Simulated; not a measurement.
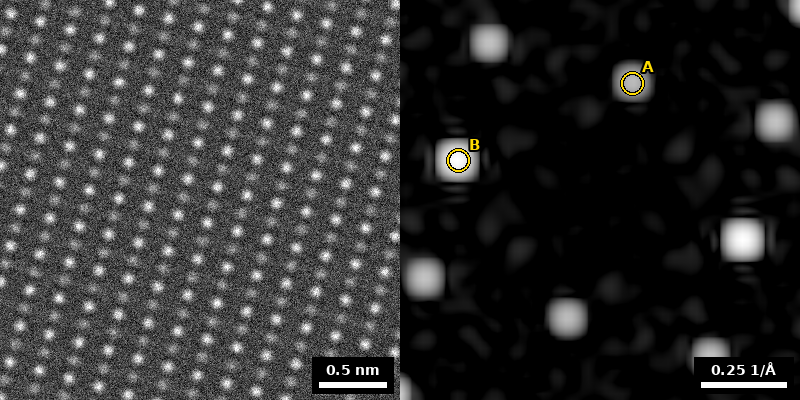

HRTEM-like image of a crystal. Simulated in the weak-phase-object approximation with neutral-atom potentials: 300 kV, Cs = −13 µm, defocus +61 Å (negative is underfocus), defocus spread 12 Å, aperture 1.52 1/Å. Shot noise was added.

The right panel is the modulus of the image's Fourier transform on a logarithmic scale.

Question: Which lattice spacings do the marked spots stand for, and what angle do A and B enclose?

Answer: A: 2.8 Å, B: 2.3 Å; A and B enclose about 90°.

The crystal is Ti (P6/mmm, No. 191) along [210]; the spots are (0 0 -1) and (-1 2 0). Model: the geometry relaxed with the program, DFT, r2SCAN, plane waves (500 eV) with PAW, scalar-relativistic; the starting structure was generated, so it need not be a known form of this composition.

A run of the r2SCAN relaxation behind this (3 atoms in its input) needed 72 s (wall time) on 2 threads of Intel Xeon Platinum 8259CL (Skylake/Cascade Lake), with a peak memory of 0.64 GiB. The host was shared, and the program was a development build.
